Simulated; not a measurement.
System: FeO2 (sheet), 3 atoms in the cell.

```cif
data_structure
_symmetry_space_group_name_H-M 'P 1'
_symmetry_Int_Tables_number 1
_cell_length_a 3.5844
_cell_length_b 3.5844
_cell_length_c 23.8000
_cell_angle_alpha 90.000
_cell_angle_beta 90.000
_cell_angle_gamma 90.000
_cell_volume 305.78
loop_
_atom_site_label
_atom_site_type_symbol
_atom_site_fract_x
_atom_site_fract_y
_atom_site_fract_z
_atom_site_occupancy
Fe1 Fe 0.00000 0.00000 0.29412 1
O1 O 0.50000 0.00000 0.29412 1
O2 O 0.00000 0.50000 0.29412 1
```

Level of theory: PBE, all-electron LAPW, collinear spin, ferromagnetic start, no spin-orbit coupling, 8×8×1 k mesh in the self-consistent step, Fermi-Dirac smearing of 0.05 eV.

What will the band structure and density of states look like? The path is Γ–X–M–Γ–Z–R–A–Z.

A metal: 1 spin-up and 4 spin-down bands cross the Fermi level along this path. Bands cross the Fermi level on Γ–X, X–M, M–Γ, Z–R, R–A and A–Z, and not on Γ–Z. At Γ the nearest levels lie 0.18 eV below and 0.20 eV above the Fermi level. The density of states is about 1.7 per eV and cell at the Fermi level (mean within 0.1 eV) and changes fast nearby: within 0.3 eV it runs from 1.4 to 3 per eV and cell.

The density of states comes from the program's own step for it, whose mesh and broadening can differ from those of the self-consistent step. The run ends ferromagnetic, with 4.15 μB a cell. Semilocal functionals often make such compounds metallic where correlation or magnetic order opens a gap, which also shifts bond lengths. The magnetic state is the one that this start led to; another may lie lower. Bands are joined in order of energy, so crossings between the computed points show as kinks or gaps.

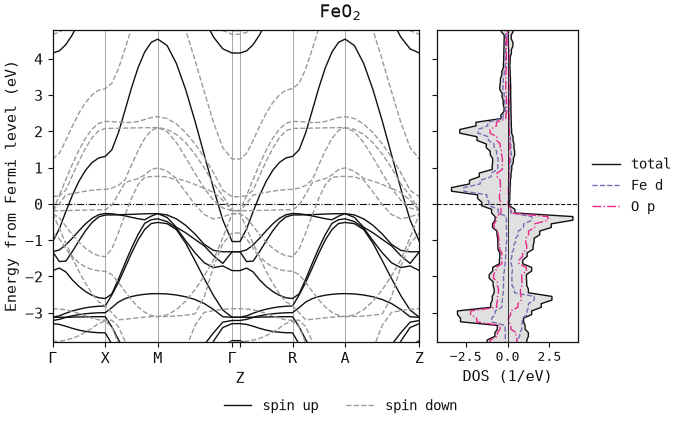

Band structure and density of states. Energies are counted from the Fermi level. The path runs straight from each named point to the next. The partial curves are projected on atomic shells. Spin-down states are drawn negative.

The run behind this (3 atoms in its input) took 68 s of wall time on 4 threads of Intel Xeon 6975P-C (Granite Rapids), with a peak memory of 1.7 GiB. Launch command: `dft run input.yaml --threads 4 --pin off --max-ram 16384MiB --backend cpu --events-out ev --progress --plain --runs-dir out`. The host was shared with other jobs. The program was a development build.
